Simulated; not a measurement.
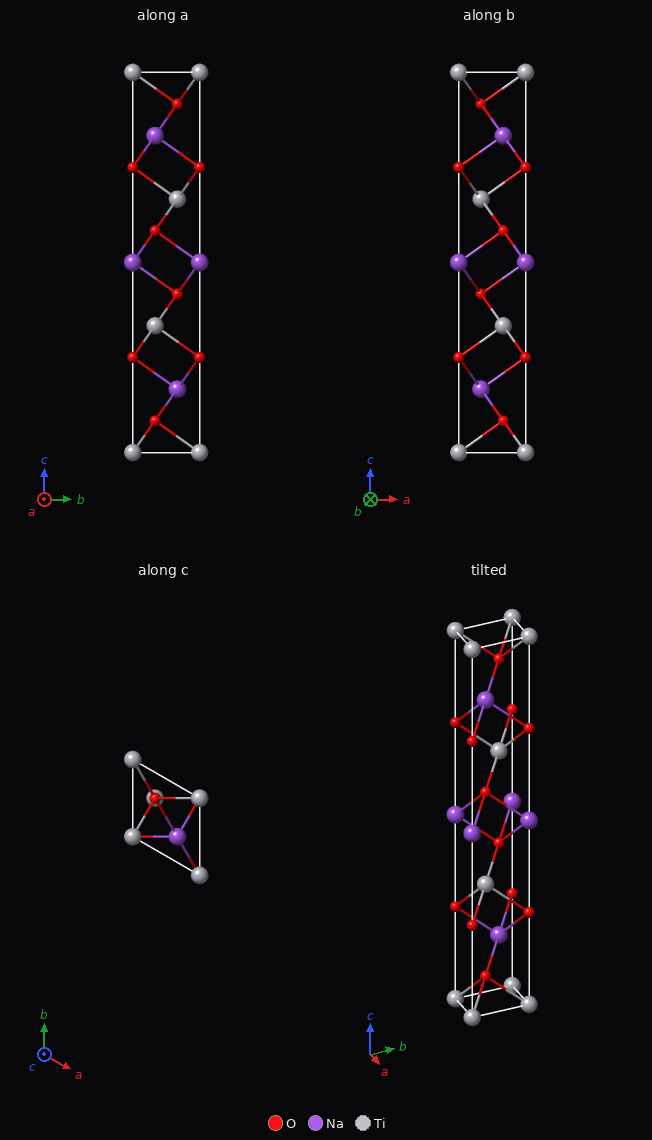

The crystal in a ball-and-stick representation, seen along the a axis, along the b axis, along the c axis and slightly off an axis. The box is the conventional unit cell; atoms on or close to its faces, edges and corners are drawn wherever they repeat.

Lattice parameters: a = 3.1126 Å, b = 3.1126 Å, c = 15.3307 Å, α = 90.000°, β = 90.000°, γ = 120.000°.

**From the views, write a CIF in P1 with every atom of the cell.**

```cif
data_structure
_symmetry_space_group_name_H-M 'P 1'
_symmetry_Int_Tables_number 1
_cell_length_a 3.1126
_cell_length_b 3.1126
_cell_length_c 15.3307
_cell_angle_alpha 90.000
_cell_angle_beta 90.000
_cell_angle_gamma 120.000
_cell_volume 128.63
loop_
_atom_site_label
_atom_site_type_symbol
_atom_site_fract_x
_atom_site_fract_y
_atom_site_fract_z
_atom_site_occupancy
O1 O 0.3333 0.6667 0.9167 1
O2 O 0.0000 0.0000 0.7500 1
Na1 Na 0.6667 0.3333 0.8333 1
Ti1 Ti 0.0000 0.0000 0.0000 1
O3 O 0.0000 0.0000 0.2500 1
O4 O 0.6667 0.3333 0.0833 1
Na2 Na 0.3333 0.6667 0.1667 1
Ti2 Ti 0.6667 0.3333 0.3333 1
O5 O 0.6667 0.3333 0.5833 1
O6 O 0.3333 0.6667 0.4167 1
Na3 Na 0.0000 0.0000 0.5000 1
Ti3 Ti 0.3333 0.6667 0.6667 1
```

Provenance: a generated cell, made by putting these elements into a known structure type (the compound may or may not exist in this form); not relaxed. The program was used for an electronic-structure calculation on it.

At this level of theory the cell isn't at rest (stretched, at -5 GPa and force components up to 3.6 eV/Å), so its distances can differ from those at equilibrium, the more so the softer the solid.

Time and hardware: the run behind this (8 atoms in its input) needed 4.2 min (wall time) on one thread (processor not recorded). The program was a development build.
